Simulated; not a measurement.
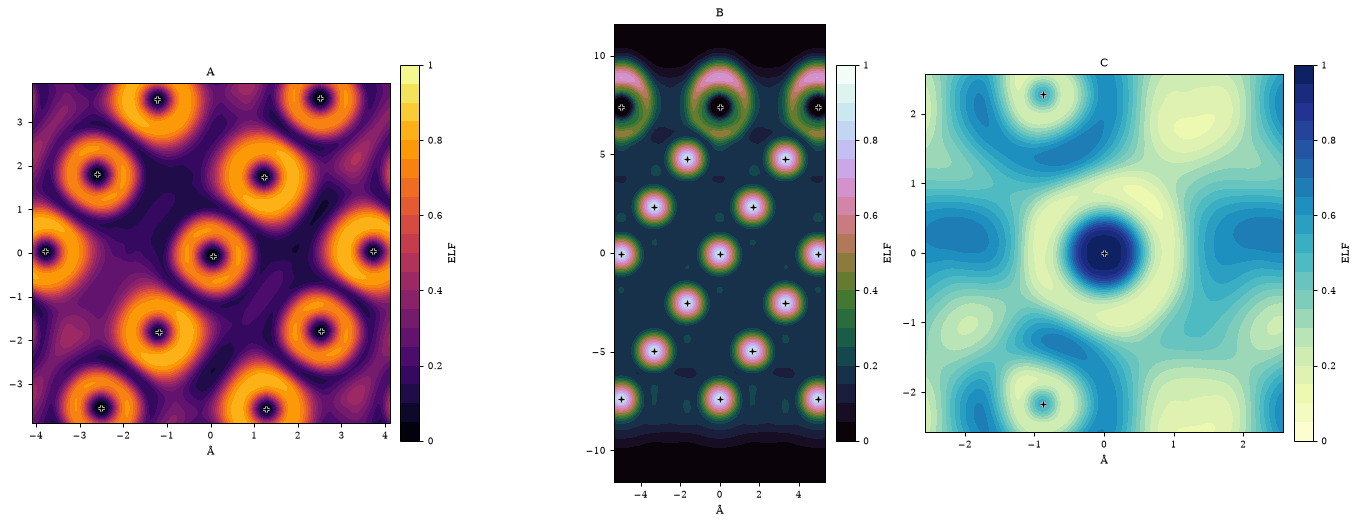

The electron localisation function of 3 systems, each on a plane through atoms (crosses mark nuclei in the plane).

Level of theory: DFT PBE, scalar-relativistic, plane waves, PAW.

System 1: CoSi, the (100) plane of the conventional cell. Space group P2₁3; computed pressure about −2 GPa in this cell; computed without spin polarisation.

```
CELL_PARAMETERS angstrom
4.44500 0.00000 0.00000
0.00000 4.44500 0.00000
0.00000 0.00000 4.44500
ATOMIC_POSITIONS crystal
Co 0.14462 0.14462 0.14462
Co 0.64462 0.35538 0.85538
Co 0.85538 0.64462 0.35538
Co 0.35538 0.85538 0.64462
Si 0.84307 0.84307 0.84307
Si 0.34307 0.65693 0.15693
Si 0.15693 0.34307 0.65693
Si 0.65693 0.15693 0.34307
```

System 2: TaN (cell with a defect), the (100) plane of the calculation cell. 

System 3: Ag20Sb (slab), the (010) plane of the calculation cell, a cut from vacuum to vacuum. Computed without spin polarisation.

```
CELL_PARAMETERS angstrom
4.31689 2.49236 0.00000
0.00000 4.98471 0.00000
0.00000 0.00000 26.09889
ATOMIC_POSITIONS crystal
Ag 0.00000 0.00000 0.22037
Ag 0.33341 0.00000 0.31343
Ag 0.00000 0.33199 0.40649
Ag 0.00000 0.00000 0.50128
Ag 0.33561 0.00000 0.59364
Ag 0.00000 0.33149 0.68660
Sb 0.00000 0.00000 0.78762
Ag 0.33333 0.33333 0.21989
Ag 0.66659 0.33341 0.31343
Ag 0.33199 0.66801 0.40649
Ag 0.33333 0.33333 0.49971
Ag 0.66439 0.33561 0.59364
Ag 0.33149 0.66851 0.68660
Ag 0.33333 0.33333 0.78318
Ag 0.66667 0.66667 0.21989
Ag 0.00000 0.66659 0.31343
Ag 0.66801 0.00000 0.40649
Ag 0.66667 0.66667 0.49971
Ag 0.00000 0.66439 0.59364
Ag 0.66851 0.00000 0.68660
Ag 0.66667 0.66667 0.78318
```

Match each panel to its system.

Answer. Panel A is system 2, TaN: the plane holds Ta and N. Panel B is system 3, Ag20Sb: the plane holds Ag and Sb. Ag–Ag (2.94 Å): the ELF is about 0.15 at the midpoint: no shared electron pair shows on this line. Panel C is system 1, CoSi: the plane holds Co and Si. Co–Si (2.34 Å): the ELF peaks at about 0.70 in the valence shell of Si, 0.9 Å from its nucleus, and is about 0.45 at the midpoint.

Wall time of the runs: PBE relaxation (2 runs, 8 to 21 atoms), 14 s to 3.9 min each on 8 threads of Arm Neoverse N1; PBE cell relaxation (28 atoms), 31 min on 8 threads of Intel Xeon Platinum 8375C (Ice Lake). Launch command of the longest: `dft run input.yaml --threads 8 --pin off --max-ram 14336MiB --backend cpu --events-out ev --progress --plain --runs-dir out`. Each time covers all that its run computed. The hosts were shared, and the program was a development build.
